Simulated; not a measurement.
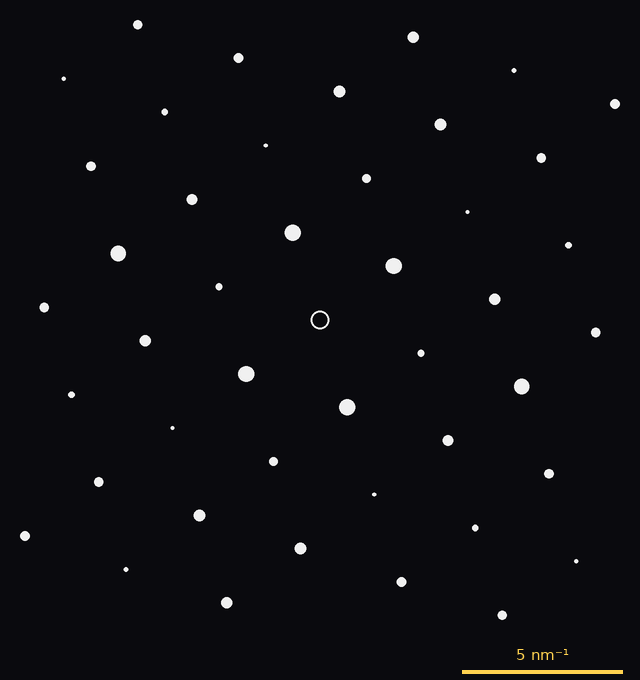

The pattern is a kinematic simulation for 300 kV electrons (no multiple scattering; isotropic B = 1 Å²).

Candidate phases (model or computed cells):
A. Br, space group Cmce (No. 64), a = 8.24 Å, b = 4.28 Å, c = 8.73 Å
B. Co, space group P6_3/mmc (No. 194), a = 2.43 Å, c = 3.92 Å (hexagonal axes)
C. In, space group Fm-3m (No. 225), a = 4.79 Å
D. Ga, space group Cmce (No. 64), a = 4.570 Å, b = 7.744 Å, c = 4.587 Å

### Identify the phase and the zone axis.

Candidate A (Br), along [101] or an equivalent direction. The spots form a centred rectangular net with both shortest vectors at d = 3.48 Å, 71.1° apart. They index as 1 1 -1 and -1 1 1; no zone of the other candidates with indices up to 3 has this net.

Run times: 4 timed runs behind this took 16 s to 2 min of wall time each, on 2 to 8 threads (processor not recorded). The program was a development build.
